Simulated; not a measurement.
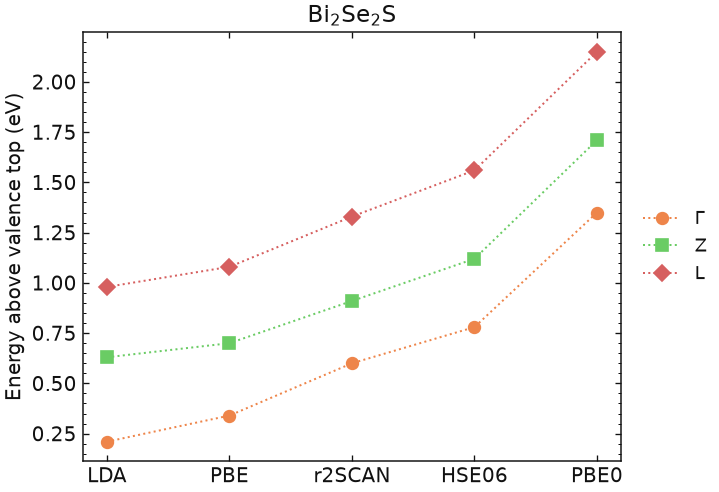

Lowest conduction level at each named k point, counted from the valence-band top at Γ, by several methods on one cell of Bi$_{2}$Se$_{2}$S, space group R-3m, 5 atoms in the primitive cell, relaxed with r2SCAN+rVV10; a = 4.095 Å, c = 28.894 Å (hexagonal axes). All runs are without spin-orbit coupling and carry no moments. The names follow the standardised cell of this lattice; in reduced coordinates of the cell that was run, Z is (0.5, 0.5, 0.5) and L is (0.5, 0, 0).

### Does HSE06 shift these levels rigidly from PBE?

The shifts are +0.44 eV at Γ, +0.42 eV at Z and +0.48 eV at L, and at points that aren't plotted +0.48 eV (F): over the named points that both runs hold, a spread of 0.06 eV on a mean of 0.46 eV, so one shift describes them well.

### How do the methods rank at Γ?

From low to high: LDA 0.21, PBE 0.34, r2SCAN 0.60, HSE06 0.78, PBE0 1.35 eV.

### Do the methods agree on which of these conduction levels is lowest?

Yes: all put it at Γ.

| method | program | Γ (eV) | Z (eV) | L (eV) |
| --- | --- | --- | --- | --- |
| LDA | unnamed code | 0.21 | 0.63 | 0.98 |
| PBE | unnamed code | 0.34 | 0.70 | 1.08 |
| r2SCAN | unnamed code | 0.60 | 0.91 | 1.33 |
| HSE06 | unnamed code | 0.78 | 1.12 | 1.56 |
| PBE0 | unnamed code | 1.35 | 1.71 | 2.15 |

Settings. LDA: built-in PAW set, 8×8×8 k mesh, 420 eV cutoff, fixed occupations. PBE: built-in PAW set, 8×8×8 k mesh, 420 eV cutoff, Fermi-Dirac smearing of 0.02 eV. r2SCAN: built-in PAW set, 8×8×8 k mesh, 500 eV cutoff, fixed occupations. HSE06: built-in PAW set, 4×4×4 k mesh, 420 eV cutoff, fixed occupations. PBE0: built-in PAW set, 4×4×4 k mesh, 420 eV cutoff, fixed occupations.

These are five of the 7 methods that were run on this cell. The cell was built by a generator and needn't be a form met in nature. Spin-orbit coupling is left out, which matters for Bi and Se. LDA, r2SCAN, HSE06 and PBE0: the PAW data sets were made with another functional. HSE06 and PBE0: the k mesh is coarse, so the values aren't converged, least of all with exact exchange. The names follow the standardised cell of this lattice; in reduced coordinates of the cell that was run, F is (0.5, 0, 0.5).

Wall time of the runs with 5 atoms in the input: LDA single point, 8.9 s on 2 threads; PBE single point, 29 s on 2 threads; r2SCAN single point, 54 s on 2 threads; PBE0 single point, 2.3 min on one NVIDIA H100 GPU, with 2 threads; HSE06 single point, 7.2 min on 2 threads. They ran on 2 threads of AMD EPYC 7R13 (Zen 3), where recorded, plus one NVIDIA H100 GPU for one of the runs. Launch command of the longest: `dft run input.yaml --threads 2 --pin off --max-ram 2211MiB --backend cpu --events-out ev --progress --plain --runs-dir out`. This isn't a like-for-like benchmark. Some hosts were shared with other jobs. The program was a development build.
